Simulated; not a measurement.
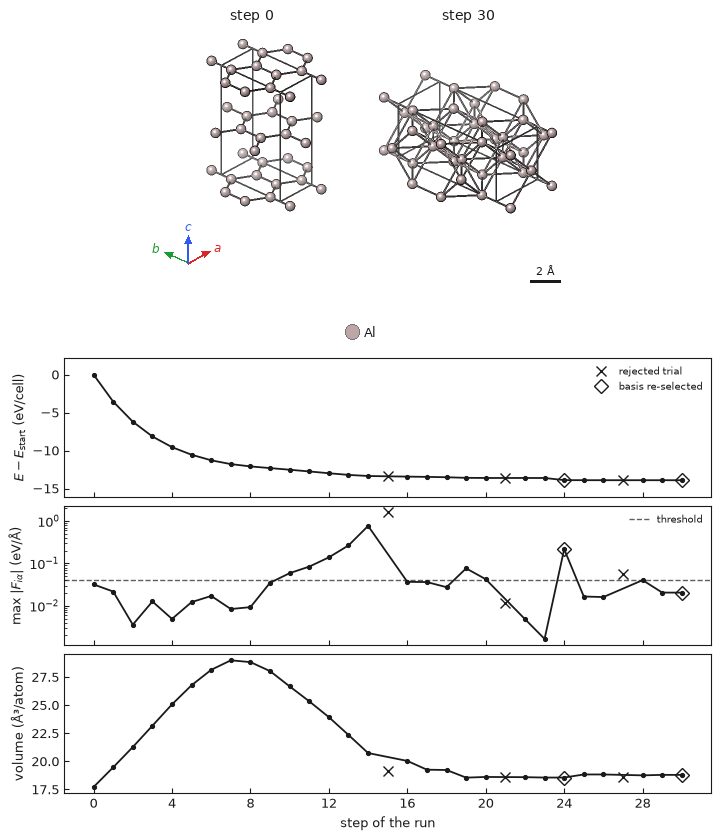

First and last geometry of a relaxation of solid Al (built on the C_69 type) (coarse preliminary run), with the history of the run. A ball-and-stick model of the conventional cell (4 times the calculation's cell), seen from a free direction. Lengths and directions refer to the drawn axes.

Case: C type (Fmmm, No. 69).

These are results of an electronic-structure code, DFT PBE, scalar-relativistic, plane waves, PAW, not measurements.

Input
```yaml
crystal:
  lattice:
    - [0.0, 2.6916714458, 4.2368199344]
    - [1.5540068338, 0.0, 4.2368199344]
    - [1.5540068338, 2.6916714458, 0.0]
  atoms:
    - { symbol: Al, position: [0.16667, 0.83333, 0.16667] }
    - { symbol: Al, position: [0.83333, 0.16667, 0.83333] }
basis:
  ecutwfc: 420
kpoints:
  mp_grid: { grid: [6, 6, 6] }
hamiltonian:
  xc: pbe
scf:
  occupations: { method: gaussian, width: 0.1 }
  lower_state_search: "off"
output:
  forces: true
  stress: true
  eigenvalues: true
relax:
  adjacent_minimum: "off"
  f_tol: 0.04
  max_steps: 70
  cell: { stress_tol: 0.4 }
```

Did the run converge, and what did it change?

It converged. After 25 accepted moves (30 points after the start) the energy has fallen by 13.905 eV per cell of the calculation. The largest force component goes from 0.032 to 0.02 eV/Å. Pressure: 124.25 GPa at the start and 0.18 GPa at the end. The line search rejected the trial steps at points 15, 21, 27 of the run, counted from 0. At 2 points the geometry stayed and the basis and grid were re-selected for the new cell (energy shift of 0.282 eV per cell of the calculation at most each time). The largest moves relative to the cell, 0.18 Å, are those of Al1 and Al2. Al1 goes along −b. The volume changes by +6.1 %, with a 3.108 → 4.100 Å (+31.9 %), b 5.383 → 8.944 Å (+66.1 %), c 8.474 → 4.101 Å (−51.6 %). Among the contacts that change: Al1–Al1 4.513 → 2.900 Å, Al1–Al2 4.331 → 2.760 Å, Al1–Al2 (another image) 1.794 → 2.760 Å, Al1–Al2 (another image) 1.794 → 2.624 Å. New near contacts form: Al1–Al1 (4.51 → 2.90 Å), Al1–Al2 (4.33 → 2.76 Å), Al2–Al2 (4.51 → 2.90 Å). Bond angles that change, for instance: Al2–Al1–Al2 120.0° → 95.9°, Al2–Al1–Al2 120.0° → 132.0°. The space group (tolerance 0.01 Å) goes from Fmmm (No. 69) to I4/mmm (No. 139). The run took of the order of 40 core-seconds on a shared host.

```tsv
step	E − E(0), meV/atom	largest force component, eV/Å	pressure, GPa	volume, Å³/atom	note
0	0.00	0.0319	124.25	17.722	
1	-1777.25	0.0217	89.99	19.473	
2	-3099.12	0.0036	63.05	21.276	
3	-4072.94	0.0126	42.95	23.174	
4	-4775.96	0.0049	29.23	25.073	
5	-5275.38	0.0122	19.40	26.779	
6	-5641.98	0.0170	11.60	28.147	
7	-5891.73	0.0084	5.78	28.994	
8	-6043.50	0.0093	2.48	28.832	
9	-6154.36	0.0350	0.50	28.032	
10	-6261.88	0.0589	-0.34	26.672	
11	-6375.18	0.0842	-1.07	25.344	
12	-6493.19	0.1391	-1.78	23.934	
13	-6602.06	0.2658	-1.48	22.352	
14	-6674.23	0.7680	-0.63	20.744	
15	-6659.88	1.6200	4.17	19.106	rejected
16	-6715.38	0.0367	0.03	20.041	
17	-6733.19	0.0363	1.44	19.261	
18	-6756.86	0.0275	0.48	19.235	
19	-6795.51	0.0764	1.15	18.555	
21	-6804.62	0.0117	0.00	18.589	rejected
22	-6805.15	0.0048	-0.16	18.596	
23	-6805.21	0.0017	0.01	18.563	
24	-6945.98	0.2166	1.46	18.563	same geometry, new basis
25	-6950.40	0.0166	-0.06	18.836	
26	-6951.49	0.0161	-0.07	18.837	
27	-6947.96	0.0569	0.51	18.650	rejected
28	-6951.95	0.0403	0.16	18.757	
29	-6952.34	0.0205	0.17	18.800	
30	-6952.49	0.0204	0.18	18.800	same geometry, new basis
```
